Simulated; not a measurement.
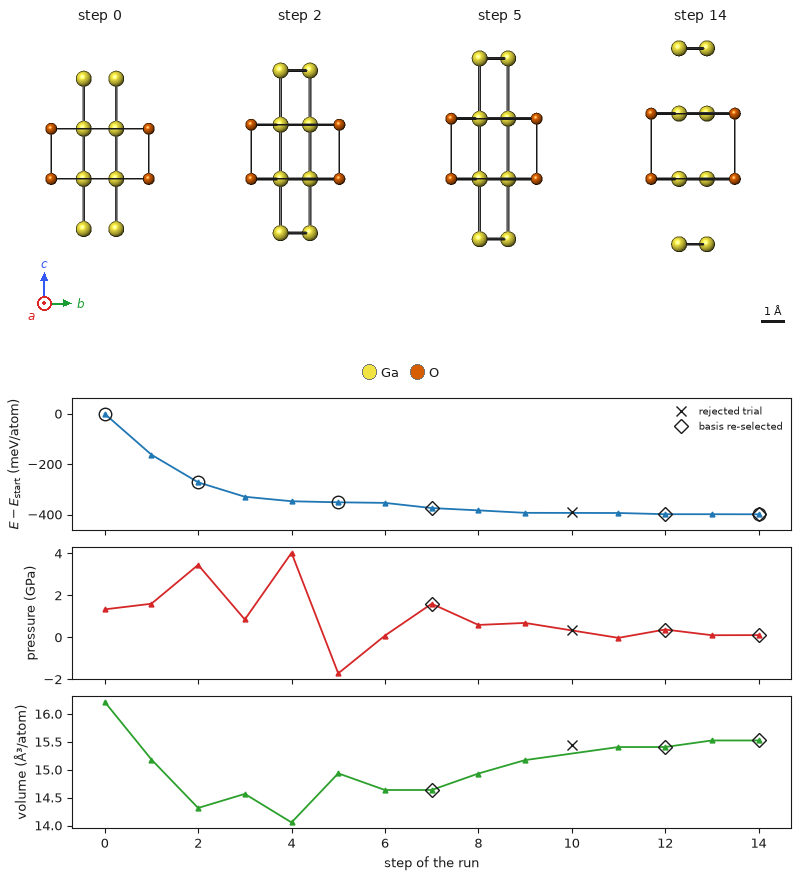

Frames of a relaxation of crystalline Ga2O (a generated structure, set up in P6/mmm) (coarse preliminary run), marked on the history of the run. A ball-and-stick model of the cell of the calculation, seen along the a axis.

Theory: DFT PBE, scalar-relativistic, plane waves, PAW.

Input file:
```yaml
crystal:
  lattice:
    - [5.01631281, 0.0, 0.0]
    - [-2.50815641, 4.34425433, 0.0]
    - [0.0, 0.0, 2.23235269]
  atoms:
    - { symbol: Ga, position: [0.33333333, 0.66666667, 0.0] }
    - { symbol: Ga, position: [0.66666667, 0.33333333, 0.0] }
    - { symbol: O, position: [0.0, 0.0, 0.0] }
basis:
  ecutwfc: 420
kpoints:
  mp_grid: { grid: [6, 6, 8] }
hamiltonian:
  xc: pbe
scf:
  occupations: { method: gaussian, width: 0.1 }
  lower_state_search: "off"
output:
  forces: true
  stress: true
  eigenvalues: true
relax:
  adjacent_minimum: "off"
  f_tol: 0.04
  max_steps: 70
  cell: { stress_tol: 0.4 }
```

Launched with:
```bash
dft run input.yaml --threads 1 --pin off --max-ram 2560MiB --backend cpu --events-out ev --progress --plain --runs-dir out
```

Question: Describe the path.

Answer: The energy falls by 399 meV per atom in 10 accepted moves (14 points after the start). All forces vanish by symmetry, so only the cell relaxes. Pressure: 1.34 GPa at the start and 0.11 GPa at the end. The line search rejected the trial step at point 10 of the run, counted from 0. The SCF was repeated 3 times at an unchanged geometry on a basis and grid sized afresh for the cell, which shifted the energy by 20.5 meV per atom at most. The atoms keep their places relative to the cell (all moves are under 0.005 Å). The volume changes by −4.3 %, with a = b 5.016 → 4.300 Å (−14.3 %), c 2.232 → 2.908 Å (+30.3 %). Among the contacts that change: Ga1–Ga1 2.232 → 2.908 Å, Ga1–O3 2.896 → 2.483 Å, Ga1–Ga2 2.896 → 2.483 Å. The space group stays P6/mmm (No. 191). Energy changes below include the shifts from bases selected anew. From step 0 to 2: volume −11.7 %, energy −272 meV per atom. From step 2 to 5: volume +4.3 %, energy −79.4 meV per atom. From step 5 to 14: volume +3.9 %, energy −47.5 meV per atom.

Timing: the PBE cell relaxation behind this (3 atoms in its input) needed 10 s of wall time on one thread of AMD EPYC 9R45 (Zen 5), with a peak memory of 0.4 GiB. The host was shared, so the time is rough. The program was a development build.
